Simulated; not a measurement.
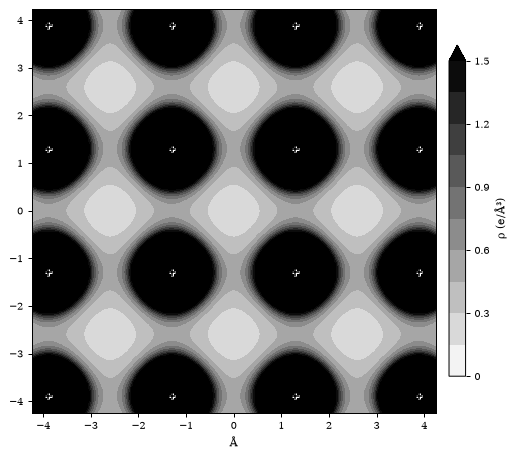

The valence pseudo-density on a plane through atoms (crosses mark nuclei in the plane).

Method: DFT, LDA (PW92), plane waves (420 eV) with PAW, scalar-relativistic.

Candidates:
A. Cs, a = 8.11 Å, b = 8.11 Å, c = 4.85 Å, α = 90.00°, β = 90.00°, γ = 120.00°. Space group P6/mmm; set up as Cs, omega (AlB2-type); a generated structure, not necessarily the stable one; changed on purpose from its base cell (volume × 0.96); computed without spin polarisation.
B. W, a = 2.59 Å, b = 2.59 Å, c = 2.59 Å, α = 90.00°, β = 90.00°, γ = 90.00°. Space group Pm-3m; set up as W, simple cubic; a generated structure, not necessarily the stable one; a base cell at its own volume.

Which system is this?

Candidate B: W on the (001) plane of the conventional cell, which holds W. W–W (2.59 Å): ρ is about 0.54 e/Å³ halfway.

Of two timed runs behind this, the shorter needed 0.8 s of wall time and the longer 2.9 s, on 2 threads of Intel Xeon Platinum 8559C (Emerald Rapids). The hosts were shared, and the program was a development build.
